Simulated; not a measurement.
# Run report: NbAs, geometry relaxation (part 2 of 2)

Continued. System: NbAs (2 atoms in the cell). Method: DFT r2SCAN, scalar-relativistic, plane waves, PAW, spin-polarised; cutoff 500 eV, 12×12×12 k-mesh, Gaussian smearing of 0.1 eV, collinear spins. The structure was built on a prototype by a generator; it need not be a known phase.

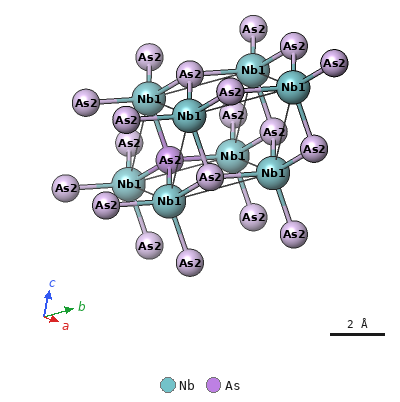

Fig. 1: The geometry at step 2 of the log (ball-and-stick view of the cell of the calculation, seen slightly off an axis; neighbours outside the cell are drawn fainter; atoms are numbered from 1 in the order of the input).

### Log, continued
```
SCF iter   1: F=—  HF=-9427.920095 eV  |F-HF|=—  |Δ(HF+E_count)|=         —  Δρ=1.13e-5 (↑1.13e-5 ↓8.56e-6)  dr2=3.78e-8  dr2_τ=2.85e-8  dr2_m=1.31e-8  M=1.416 μB ∫|m|=1.593 μB  β_m=1.00  ethr=9.20e-8  ⟨swp⟩=3.2  Hψ=19961  notcnv=0
preconditioner: auto → none  [metal: Δε(μ)=0.012 eV  Ē_g=7.504 eV  σ=0.100 eV  W_gap=0.07  n_scr=0 (ndim 8)  ℏωp=16.6 eV  f_vac=0.010  D(μ)=3.09/eV (n_scr^D=26)]
SCF iter   2: F=—  HF=-9427.920096 eV  |F-HF|=—  |Δ(HF+E_count)|=   9.38e-7  Δρ=5.90e-6 (↑5.90e-6 ↓5.16e-6)  dr2=1.40e-8  dr2_τ=4.64e-9  dr2_m=4.26e-9  M=1.416 μB ∫|m|=1.593 μB  β_m=1.00  ethr=1.35e-10  ⟨swp⟩=3.4  Hψ=5437  notcnv=0  κ⁻¹=1.0e0(r=1)
SCF iter   3: F=—  HF=-9427.920096 eV  |F-HF|=—  |Δ(HF+E_count)|=   7.30e-9  Δρ=3.95e-6 (↑3.95e-6 ↓3.67e-6)  dr2=5.55e-9  dr2_τ=1.16e-9  dr2_m=1.14e-9  M=1.416 μB ∫|m|=1.593 μB  β_m=1.00  ethr=5.01e-11  ⟨swp⟩=2.3  Hψ=3601  notcnv=0  κ⁻¹=2.1e-2(r=2)
SCF iter   4: F=—  HF=-9427.920096 eV  |F-HF|=—  |Δ(HF+E_count)|=   7.43e-9  Δρ=1.98e-6 (↑1.94e-6 ↓1.98e-6)  dr2=1.02e-9  dr2_τ=2.64e-10  dr2_m=1.27e-10  M=1.416 μB ∫|m|=1.593 μB  β_m=1.00  ethr=1.98e-11  ⟨swp⟩=2.0  Hψ=4110  notcnv=0  κ⁻¹=3.9e-3(r=3)
SCF iter   5: F=—  HF=-9427.920096 eV  |F-HF|=—  |Δ(HF+E_count)|=   4.54e-9  Δρ=8.56e-7 (↑7.84e-7 ↓8.56e-7)  dr2=3.85e-10  dr2_τ=3.62e-11  dr2_m=1.22e-11  M=1.416 μB ∫|m|=1.593 μB  β_m=1.00  ethr=3.66e-12  ⟨swp⟩=2.5  Hψ=4794  notcnv=0  κ⁻¹=6.9e-4(r=4)
SCF iter   6: F=—  HF=-9427.920096 eV  |F-HF|=—  |Δ(HF+E_count)|=   1.48e-9  Δρ=4.52e-7 (↑4.52e-7 ↓2.69e-7)  dr2=8.06e-11  dr2_τ=6.03e-12  dr2_m=4.52e-11  M=1.416 μB ∫|m|=1.593 μB  β_m=1.00  ethr=1.38e-12  ⟨swp⟩=2.1  Hψ=4347  notcnv=0  κ⁻¹=7.0e-5(r=5)
SCF iter   7: F=—  HF=-9427.920096 eV  |F-HF|=—  |Δ(HF+E_count)|=  2.66e-10  Δρ=4.42e-7 (↑4.42e-7 ↓2.52e-7)  dr2=8.13e-11  dr2_τ=6.91e-12  dr2_m=4.32e-11  M=1.416 μB ∫|m|=1.593 μB  β_m=1.00  ethr=1.00e-12  ⟨swp⟩=1.5  Hψ=2957  notcnv=0  κ⁻¹=2.0e-5(r=6)
SCF iter   8: F=—  HF=-9427.920096 eV  |F-HF|=—  |Δ(HF+E_count)|=  2.98e-10  Δρ=3.59e-7 (↑3.59e-7 ↓1.86e-7)  dr2=8.05e-11  dr2_τ=4.03e-12  dr2_m=2.04e-11  M=1.416 μB ∫|m|=1.593 μB  β_m=1.00  ethr=1.00e-12  ⟨swp⟩=2.2  Hψ=3638  notcnv=0  κ⁻¹=1.7e-6(r=7)
SCF iter   9: F=—  HF=-9427.920096 eV  |F-HF|=—  |Δ(HF+E_count)|=  4.51e-10  Δρ=8.22e-8 (↑8.22e-8 ↓8.16e-8)  dr2=9.28e-12  dr2_τ=3.13e-13  dr2_m=2.18e-13  M=1.416 μB ∫|m|=1.593 μB  β_m=1.00  ethr=1.00e-12  ⟨swp⟩=2.0  Hψ=4127  notcnv=0  κ⁻¹=5.9e-7(r=8)
SCF iter  10: F=—  HF=-9427.920096 eV  |F-HF|=—  |Δ(HF+E_count)|=  6.73e-11  Δρ=4.55e-8 (↑4.23e-8 ↓4.55e-8)  dr2=2.99e-12  dr2_τ=2.52e-14  dr2_m=2.58e-14  M=1.416 μB ∫|m|=1.593 μB  β_m=1.00  ethr=1.00e-12  ⟨swp⟩=1.0  Hψ=2736  notcnv=0  κ⁻¹=7.4e-6(r=8)
SCF iter  11: F=—  HF=-9427.920096 eV  |F-HF|=—  |Δ(HF+E_count)|=  2.91e-11  Δρ=3.20e-8 (↑3.20e-8 ↓2.39e-8)  dr2=8.18e-13  dr2_τ=4.34e-14  dr2_m=1.55e-13  M=1.416 μB ∫|m|=1.593 μB  β_m=1.00  ethr=1.00e-12  ⟨swp⟩=1.0  Hψ=2736  notcnv=0  κ⁻¹=1.4e-5(r=8)
SCF iter  12: F=-9427.920096 eV  HF=-9427.920096 eV  |F-HF|=3.64e-12  |Δ(HF+E_count)|=  5.46e-12  Δρ=2.66e-8 (↑2.66e-8 ↓1.24e-8)  dr2=1.11e-12  dr2_τ=1.15e-14  dr2_m=5.76e-14  M=1.416 μB ∫|m|=1.593 μB  ethr=1.00e-12  ⟨swp⟩=4.2  Hψ=10779  notcnv=0
SCF 4 converged in 12 iterations: F = -9427.920096 eV  dr2 = 1.11e-12
relax step   4: F+E_penalty+E_count = -9427.92009632 eV  Δ(F+E_penalty+E_count) = -8.381e-5 eV  max|allowed force component| = 1.593e-16 eV/Å  Δτ_max = 0.0000 Å  P = -0.002 GPa  Ω = 50.103 Å³  stress off target by 2.32e-3 GPa  SCF on the basis re-selected at this cell (its energy is not comparable with the rows above)  (12 SCF iters)
```

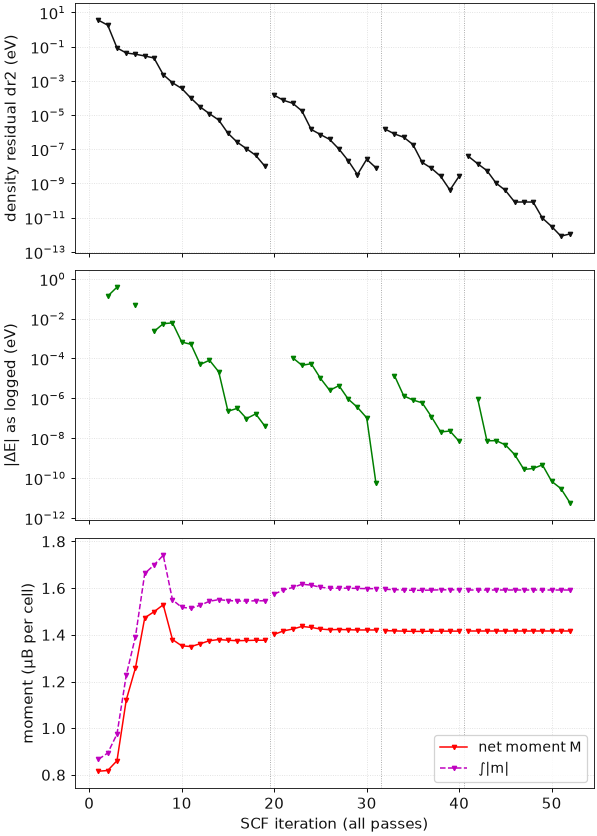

Fig. 2: Convergence of the self-consistent field: density residual dr2, size of the energy change and magnetic moment against the SCF iteration. The dotted lines part the SCF passes of the relaxation: geometry steps, rejected trials and re-solves on a re-selected basis. The passes take 19, 12, 9 and 12 iterations. The net moment goes from 0.8 to 1.4 μB per cell.

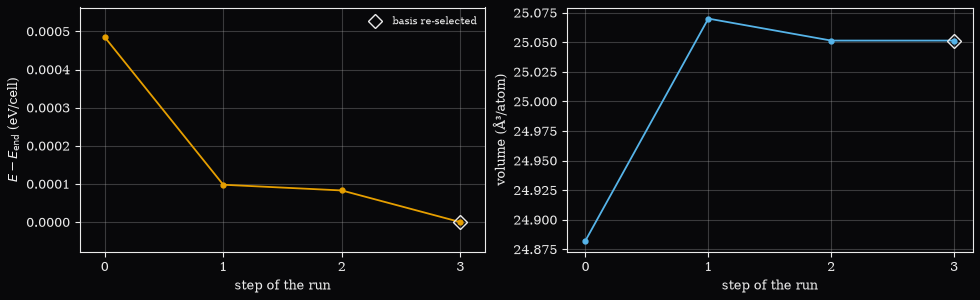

Fig. 3: Progress of the relaxation, step by step (the first geometry is step 0 here and step 1 in the log). The energy falls by 0.4 meV per cell of the calculation in 2 geometry steps. All forces vanish by symmetry, so only the cell relaxes. The pressure goes from 0.47 to 0.00 GPa. The atoms keep their places relative to the cell (all moves are under 0.005 Å). The volume changes by +0.7 %, with a = b = c 5.839 → 5.852 Å (+0.2 %). Among the contacts that change: Nb1–As2 2.528 → 2.534 Å. The space group stays F-43m (No. 216). A last SCF at the same geometry on a re-selected plane-wave basis shifts the energy by −0.1 meV per cell of the calculation. (Atoms are counted from 1 in the order of the input.)

```
basis re-selected at this cell: Δ(F+E_penalty+E_count) = -8.381e-5 eV, ΔP = +0.001 GPa vs the last step (what re-selecting the basis moved, of the pressure what is left beyond the Pulay correction that the steps carried, after the strain that the cell walked since its last selection, with what the two solves' SCF thresholds leave and, on support functions, any second-order correction that the steps lacked; it is no measure of the basis error at this ecutwfc). This SCF's stress stands 2.32e-3 GPa from its target on what of the cell is left free (relax.cell.stress_tol is 5.00e-2 GPa) and its largest allowed force component is 1.59e-16 eV/Å (relax.f_tol is 1.00e-2 eV/Å): within both
SCF converged after 12 iterations
Stability not checked: this state was not tested for a lower state beside it, because the mixer in use, unlike msr1, does not test its closes by its own steps (another_mixer; see scf.mixing.algorithm and scf.lower_state_search)
Magnetization: 1.4161 μB (14.7081 up, 13.2919 down)
Absolute magnetization: 1.5872 μB (∫|ρ↑−ρ↓|, with the PAW one-centre terms)
Spin contamination: 0.0274 ħ² per cell (⟨S²⟩ above its minimum at these occupations)
Per-site moments (μB) at R_I (Å): [(0.9781567711195903, 1.0452794739242781), (-0.06334367588445457, 1.0452794739242781)]
Free energy (F): -9427.920096 eV
Harris-Foulkes:  -9427.920096 eV  (|F-HF|=3.64e-12)
Internal energy: -9427.904671 eV  (E = F + TS)
E sigma→0 (E₀):  -9427.912384 eV
Entropy (-TS):   -0.015426 eV (-7.713 meV/atom)
Fermi energy:    10.161288 eV
--- Per-component energies (eV) ---
  E_band       = -424.819769
  E_kinetic    = 495.669134
  E_local      = -2986.593624  (includes V_loc(G=0)·N_el)
  E_nonlocal   = -548.332238
  E_hartree    = 1401.722510
  E_xc         = -242.655757
  E_vxc        = -318.933582  (∫ρ·V_xc dr)
  E_paw        = -4938.806863  (= ΣΔE_a)
  E_vpaw       = 110.839204  (= ΣTr[D̂ρ^β])
  E_aug_tail   = -0.000002  (compensation charges beyond the density's cutoff)
  E_vtau       = 19.086322  (kinetic-family band-sum trace: ∫τ·v_τ [+ j·A + Jᵃ·Aᵃ] dr)
  E_ewald      = -2607.257991
  E_core_change = -1.649838  (= ΣΔE_core)
  E_smearing   = -0.015426  (= −TS)
  E_closure    = 0.000000  (closes the sum)
  Σ components = -9427.920096   (vs F -9427.920096, Δ=0.00e0)
--- Forces (eV/Å), atoms counted from 1 ---
  atom   1  Nb     0.00000000    -0.00000000    -0.00000000
  atom   2  As     0.00000000     0.00000000     0.00000000
  max |Σ_I F_I| component: 3.11e-16 eV/Å
--- Stress (GPa, compression-positive) ---
       -0.002320      -0.000000      -0.000000
       -0.000000      -0.002320       0.000000
       -0.000000       0.000000      -0.002320
  P = ⅓ Tr σ = -0.0023 GPa (-0.023 kbar)
--- Band table (eV; the first three rows and the last of 144) ---
  k-point 0 ↑: bands = ["-47.2580", "-25.6972", "-25.6972", "-25.6972", "-25.6577", "-25.6577", "-22.6910", "-22.6910", "-22.6910", "-1.8897", "6.5453", "6.5453", "6.5453", "9.6988", "9.6988", "12.7158", "15.8376", "15.8376", "15.8376"]
  k-point 1 ↑: bands = ["-47.2578", "-25.6968", "-25.6968", "-25.6957", "-25.6577", "-25.6577", "-22.6972", "-22.6921", "-22.6921", "-1.8342", "6.4526", "6.5800", "6.5800", "9.6773", "9.6773", "12.9328", "15.4676", "15.7700", "15.7700"]
  k-point 2 ↑: bands = ["-47.2573", "-25.6958", "-25.6958", "-25.6914", "-25.6577", "-25.6577", "-22.7140", "-22.6950", "-22.6950", "-1.6800", "6.2399", "6.6697", "6.6697", "9.6459", "9.6459", "13.3321", "14.7039", "15.4950", "15.4950"]
  k-point 71 ↓: bands = ["-46.2872", "-25.6934", "-25.6929", "-25.6822", "-25.6705", "-25.6695", "-21.6335", "-21.5975", "-21.5886", "-0.8019", "6.5337", "7.0025", "8.1390", "9.6449", "11.0241", "12.3132", "12.6403", "14.1185", "18.4423"]
--- Relaxed structure (3 steps of the walk, 3 accepted, 1 SCFs on fresh bases) ---
  F+E_penalty+E_count = -9427.92009632 eV   max|allowed force component| = 1.593e-16 eV/Å   (the final SCF, on the basis selected at the relaxed cell)
  cell:  # Å, volume = 50.1030 Å³
    - [2.5476860164477953e-33, 2.9260236879930783, 2.9260236879930783]
    - [2.9260236879930783, 4.483927388948119e-33, 2.9260236879930783]
    - [2.9260236879930783, 2.9260236879930783, 4.7896497109218544e-33]
  atoms:
    - { symbol: Nb, position: [-7.476541642180136e-34, 3.5183725374965345e-34, 1.0555117612489603e-33] }
    - { symbol: As, position: [0.25, 0.25, 0.25] }
--- Löwdin populations: 2 sites ---
  site symbol       q [e]    m [muB]
     0     Nb     12.6169     1.5897
     1     As     15.2976    -0.1907
  spilling = 0.003056 (of n_electrons = 28.000000)
```

### File populations.tsv
```
# site	symbol	l	j	q_up	q_dn
# orbitals = lowdin
# n_electrons = 28.000000
# spilling = 0.003056
0	Nb	0_4S	-	0.973482	0.974025
0	Nb	0_5S	-	0.282267	0.249770
0	Nb	1_4P	-	2.987450	2.989174
0	Nb	2_4D	-	2.860059	1.300622
1	As	0_4S	-	0.764551	0.779483
1	As	1_4P	-	1.790025	1.966824
1	As	2_3D	-	4.998870	4.997828
```

### Trajectory as extended XYZ (Å, eV, eV/Å), 4 frames, from step=1 to step=4
```
2
Lattice="0.0000 2.9194 2.9194 2.9194 0.0000 2.9194 2.9194 2.9194 0.0000" Properties=species:S:1:pos:R:3:forces:R:3 step=1 energy=-9427.91961 pressure_GPa=0.47
Nb    0.0000    0.0000    0.0000    0.0000   0.0000   0.0000
As    1.4597    1.4597    1.4597    0.0000   0.0000   0.0000
2
Lattice="0.0000 2.9267 2.9267 2.9267 0.0000 2.9267 2.9267 2.9267 0.0000" Properties=species:S:1:pos:R:3:forces:R:3 step=2 energy=-9427.92000 pressure_GPa=-0.05
Nb    0.0000    0.0000    0.0000    0.0000   0.0000   0.0000
As    1.4634    1.4634    1.4634    0.0000   0.0000   0.0000
2
Lattice="0.0000 2.9260 2.9260 2.9260 0.0000 2.9260 2.9260 2.9260 0.0000" Properties=species:S:1:pos:R:3:forces:R:3 step=3 energy=-9427.92001 pressure_GPa=-0.00
Nb    0.0000    0.0000    0.0000    0.0000   0.0000   0.0000
As    1.4630    1.4630    1.4630    0.0000   0.0000   0.0000
2
Lattice="0.0000 2.9260 2.9260 2.9260 0.0000 2.9260 2.9260 2.9260 0.0000" Properties=species:S:1:pos:R:3:forces:R:3 step=4 energy=-9427.92010 pressure_GPa=-0.00
Nb    0.0000    0.0000    0.0000    0.0000   0.0000   0.0000
As    1.4630    1.4630    1.4630    0.0000   0.0000   0.0000
```

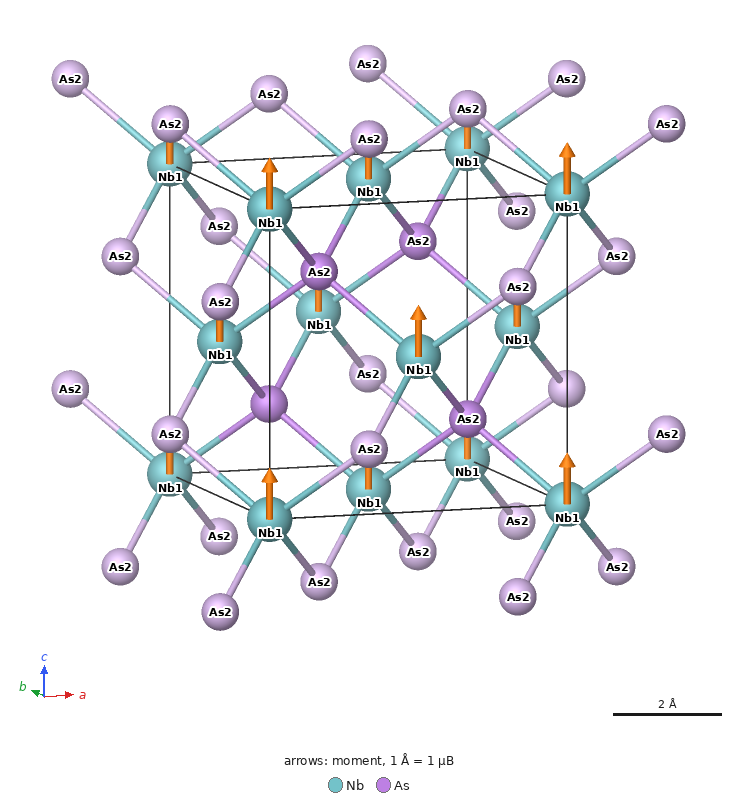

Fig. 4: Magnetic moments of the sites as orange arrows (ball-and-stick view of the cell 4 times as large as that of the calculation, set on its symmetry axes, seen slightly off an axis; neighbours outside the cell are drawn fainter; atoms are numbered from 1 in the order of the input); small moments hardly show. The run is collinear, so the axis drawn is arbitrary. Site moments: Nb1 (0.98 μB); As2 (−0.06 μB). They are counted near the atoms and needn't add up to the moment of the cell.

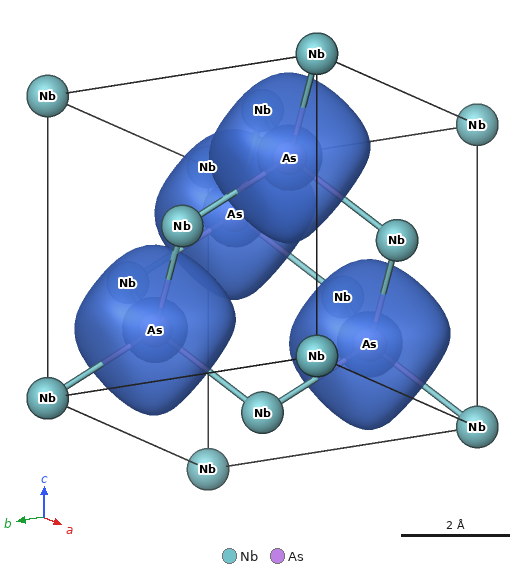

Fig. 5: Isosurface of the ELF at 0.5 (blue), seen at an oblique angle. Only the valence region is drawn (cores and ρ < 0.01 e/Å³ removed). Sticks mark near contacts. The outline is the cell set on symmetry axes. Profiles from the grid: Nb–As (2.53 Å): the ELF is about 0.50 at the midpoint. The plotted fields are those of the smooth pseudo-waves, so they aren't physical inside the PAW spheres.

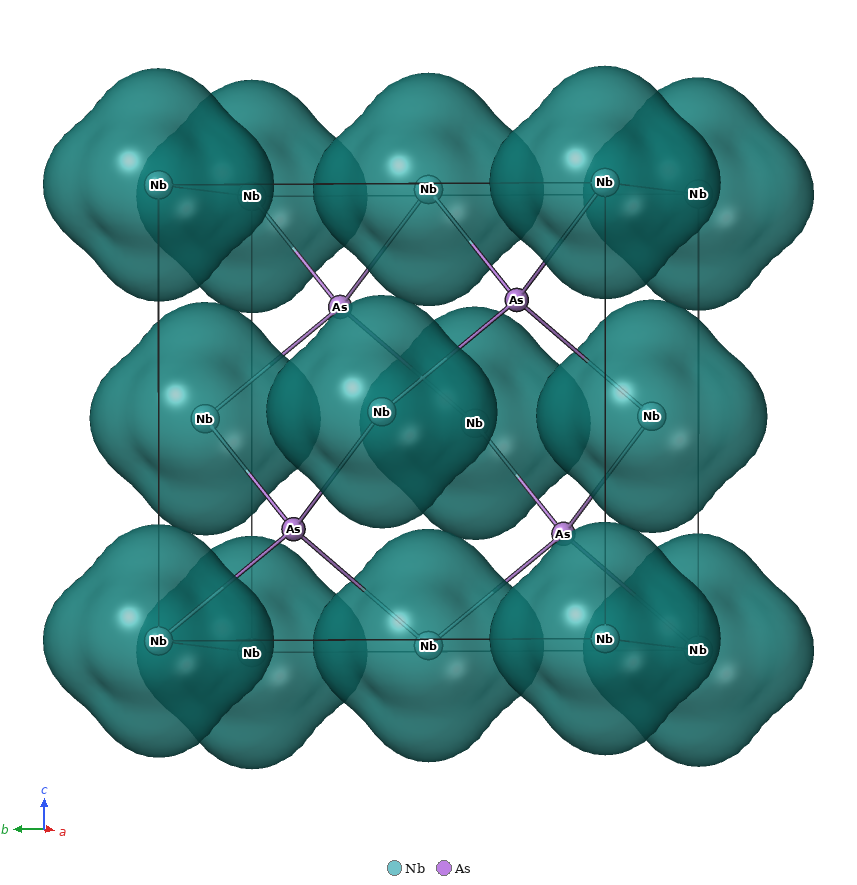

Fig. 6: Isosurface of the spin density (up minus down) at +0.04 e/Å³ (teal), seen at an oblique angle. Sticks mark near contacts. The outline is the cell set on symmetry axes. The cell of the calculation (2 atoms) carries 1.4 μB net.

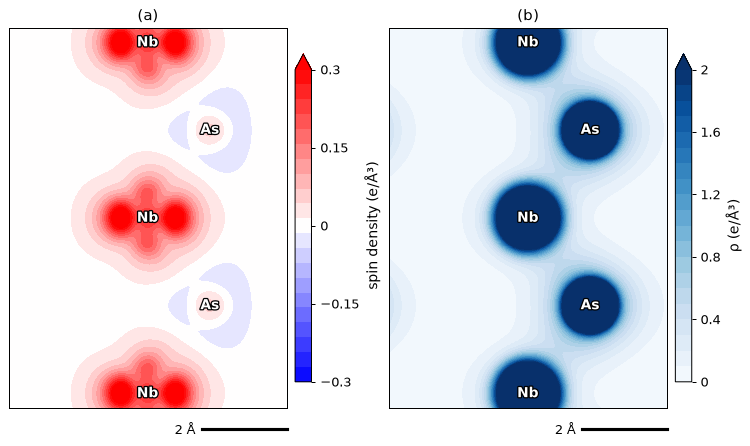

Fig. 7: (a) magnetisation density (up minus down); (b) valence electron density on the (011) plane of the conventional cell. The section cuts through Nb and As sites. Nb–As (2.53 Å): ρ is about 0.51 e/Å³ halfway. Away from the nuclei the density in this plane falls to 0.02 e/Å³ at its lowest. The cell of the calculation (2 atoms) carries 1.4 μB net.

The run was set up as follows.

### Input file
```yaml
crystal:
  lattice:
    - [0.0, 2.9194254618, 2.9194254618]
    - [2.9194254618, 0.0, 2.9194254618]
    - [2.9194254618, 2.9194254618, 0.0]
  atoms:
    - { symbol: Nb, position: [0.0, 0.0, 0.0], spin: 0.96 }
    - { symbol: As, position: [0.25, 0.25, 0.25] }
basis:
  ecutwfc: 500
kpoints:
  mp_grid: { grid: [12, 12, 12] }
hamiltonian:
  xc: r2scan
scf:
  occupations: { method: gaussian, width: 0.1 }
output:
  forces: true
  stress: true
  eigenvalues: true
  populations: true
  write_density: true
  write_potential: true
  elf: true
  volumetric_format: npy
magnetization:
  spin_polarized: true
relax:
  adjacent_minimum: "off"
  f_tol: 0.01
  max_steps: 80
  cell: { stress_tol: 0.05 }
```

Launched with:
```bash
dft run input.yaml --threads 1 --pin off --max-ram 2560MiB --backend cpu --events-out ev --progress --plain --runs-dir out
```

### Results in brief

```tsv
quantity	value
outcome	converged
space group (tolerance 0.01 Å)	F-43m (216)
electrons treated	28
free energy	−9427.9201 eV
Fermi energy	10.161 eV
gap on the k-point mesh	none (metallic)
net moment of the cell	1.42 μB
integrated absolute moment	1.59 μB
pressure	0.00 GPa
final volume	50.10 Å³
largest force (length of the vector) at the end	under 0.001 eV/Å
final cell	a = 4.138 Å, b = 4.138 Å, c = 4.138 Å, α = 60.00°, β = 60.00°, γ = 60.00°
hardware	1 thread of Intel Xeon (Granite Rapids), 32 GiB of memory available, shared host
wall time	2.1 min
peak memory	0.71 GiB
```

The electronic state found may not be the lowest one.
